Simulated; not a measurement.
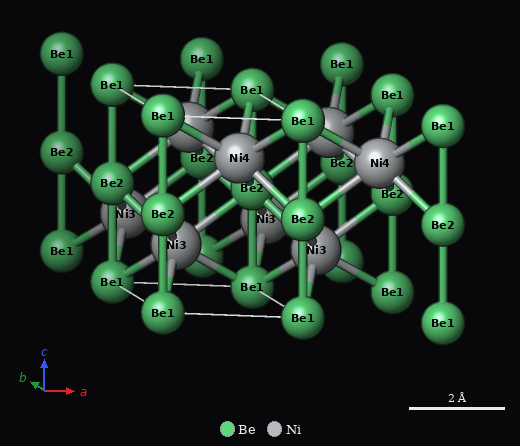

Crystalline BeNi (built on the nickel arsenide_194 type) (coarse preliminary run), before the relaxation. A ball-and-stick model of the cell of the calculation, repeated 2 × 2 × 1 with one cell outlined, seen slightly off an axis.

Case: nickel arsenide type (P6_3/mmc, No. 194).

These are results of an electronic-structure code, DFT PBE, scalar-relativistic, plane waves, PAW, not measurements.

The input:
```yaml
crystal:
  lattice:
    - [2.9963760078, 0.0, 0.0]
    - [-1.4981880039, 2.594937742, 0.0]
    - [0.0, 0.0, 4.280537513]
  atoms:
    - { symbol: Be, position: [0.0, 0.0, 0.0] }
    - { symbol: Be, position: [0.0, 0.0, 0.5] }
    - { symbol: Ni, position: [0.3333333333, 0.6666666667, 0.25] }
    - { symbol: Ni, position: [0.6666666667, 0.3333333333, 0.75] }
basis:
  ecutwfc: 420
kpoints:
  mp_grid: { grid: [6, 6, 4] }
hamiltonian:
  xc: pbe
scf:
  occupations: { method: gaussian, width: 0.1 }
  lower_state_search: "off"
output:
  forces: true
  stress: true
  eigenvalues: true
relax:
  adjacent_minimum: "off"
  f_tol: 0.04
  max_steps: 70
  cell: { stress_tol: 0.4 }
```

Command:
```bash
dft run input.yaml --threads 1 --pin off --max-ram 2560MiB --backend cpu --events-out ev --progress --plain --runs-dir out
```

Where does the relaxation end?

The atoms keep their places relative to the cell (all moves are under 0.005 Å). Cell: a = b 2.996 → 3.248 Å (+8.4 %), c 4.281 → 4.328 Å (+1.1 %). Volume +18.8 %. Near-neighbour distances that change, for instance: Be1–Ni3 2.034 → 2.165 Å, Be1–Be2 2.140 → 2.164 Å. Among the angles between lasting bonds that change: Be1–Ni3–Be2 63.5° → 60.0°, Be1–Ni3–Be1 94.9° → 97.2°. The space group stays P6_3/mmc (No. 194). After 6 accepted moves (8 points after the start) the energy has fallen by 157 meV per atom. All forces vanish by symmetry, so only the cell relaxes. Pressure: 35.01 GPa at the start and 0.07 GPa at the end. At 2 points the geometry stayed and the basis and grid were re-selected for the new cell (energy shift of 2.2 meV per atom at most each time).

Final geometry:

```
Be Ni
1.0
     3.24803    0.00000    0.00000
    -1.62401    2.81287    0.00000
     0.00000    0.00000    4.32808
Be Ni
2 2
Cartesian
  1.6240 2.8129 4.3281
  1.6240 2.8129 2.1640
  0.0000 1.8752 1.0820
  1.6240 0.9376 3.2461
```

After the run, drawn alike:

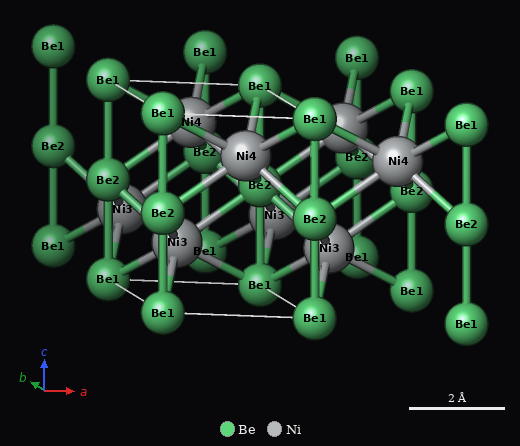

The PBE cell relaxation behind this (4 atoms in its input) needed 6 s on one thread of Intel Xeon 6975P-C (Granite Rapids), with a peak memory of 0.35 GiB. The host was shared, and the program was a development build.
